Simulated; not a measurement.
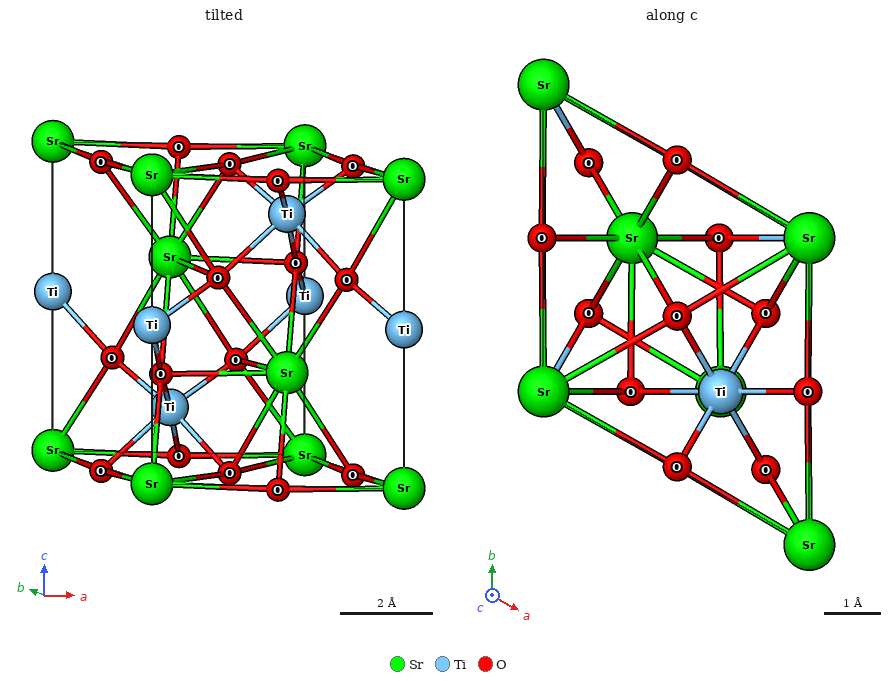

The figure gives a ball-and-stick picture of the atoms, viewed slightly off an axis and along the c axis. Atoms at the boundary of the conventional unit cell (the box) are drawn once for each face, edge or corner they touch. Cell: a = 5.56 Å, b = 5.56 Å, c = 6.84 Å, α = 90.00°, β = 90.00°, γ = 120.00°.

Provenance: a generated cell, made by putting these elements into a known structure type (the compound may or may not exist in this form); not relaxed. A calculation with the program used it as input.

Question: What can be read from this drawing?

Answer: The solid is SrTiO3. The lattice is rhombohedral (trigonal R) and the space group R3m (No. 160). Cell content: 3 Sr, 3 Ti, 9 O, that is 3 formula units. Sr is coordinated by twelve O in a cuboctahedral arrangement at about 2.7 to 2.8 Å. Ti bonds to six O in a distorted octahedral arrangement at about 1.8 to 2.1 Å. O is coordinated by four Sr and two Ti in a distorted octahedral arrangement (about 2.7 to 2.8 Å to Sr, 1.8 to 2.1 Å to Ti). The bonds build a three-dimensional framework.

Run with DFT, PAW plane waves, PBE and these settings: cutoff 420 eV, k-points about 0.27 Å⁻¹ apart, Methfessel-Paxton smearing of 0.023 eV, no spin polarisation.

Question: How large a gap does the method give, if there is one?

Answer: A semiconductor at this level, with a gap of 2.46 eV on the k-mesh.

Question: What does a Bader analysis give?

Answer: Sr +1.60 e; Ti +2.21 e; O -1.27 e.

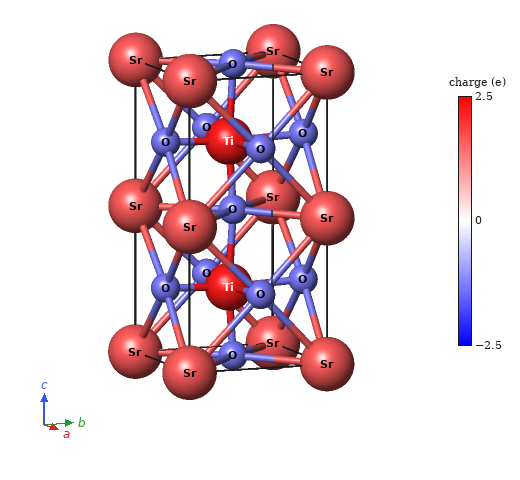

The atoms coloured by those charges. The run's cell of 10 atoms is drawn, so axes and origin can differ from the first picture.

Question: Does the calculation find this structure at rest?

Answer: No. The largest force is 0.60 eV/Å. The pressure is 3.3 GPa, so the cell would expand.

Time and hardware: the run behind this (10 atoms in its input) took 1.9 min of wall time on one thread (processor not recorded). The program was a development build.
